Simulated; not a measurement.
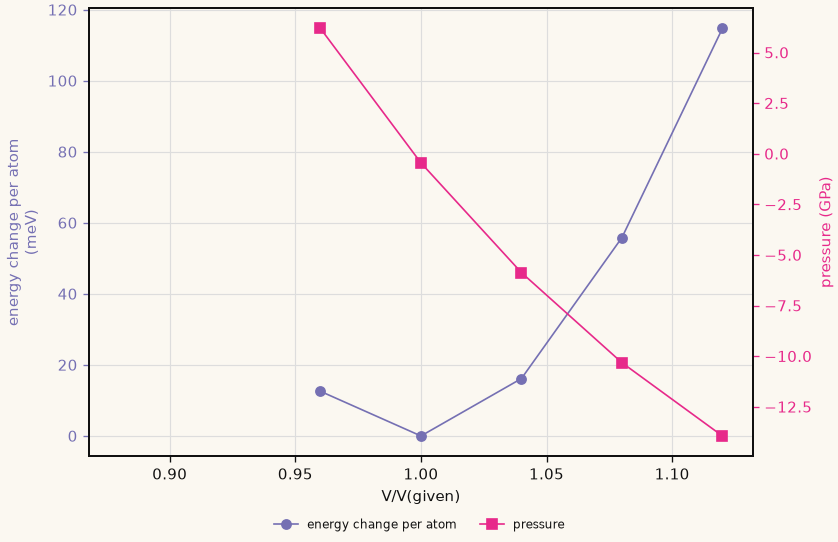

The picture above shows the energy change per atom and pressure against V/V(given) for Nb, space group Pm-3m (No. 221).

Cell as given: a = 2.666 Å, b = 2.666 Å, c = 2.666 Å, α = 90.00°, β = 90.00°, γ = 90.00°; 1 atom.

How it was computed, with an electronic-structure code: plane-wave DFT, scalar-relativistic PAW made under PBE with cores redone for the functional, no dispersion; the given relaxed cell is scaled uniformly, energy at zero smearing counts from the unscaled cell, pressure at the given Fermi-Dirac smearing is positive in compression. Level: LDA, no spin polarisation.

wave cutoff 420 eV; smearing width 0.1 eV; k mesh 13×13×13.

V(given) is 18.94 Å³/atom.

The points at V/V(given) 0.88 and 0.92 are left out of the plot. What values does the calculation give there?

```
V/V(given)  energy change per atom (meV)  pressure (GPa)
      0.88                           151           24.19
      0.92                            60           14.29
```

Time and hardware: 7 timed runs behind this took 0.65 to 1.4 s of wall time each (median 0.7 s), on 2 threads of Arm Neoverse V1. The hosts were shared, so the times are rough. The program was a development build.
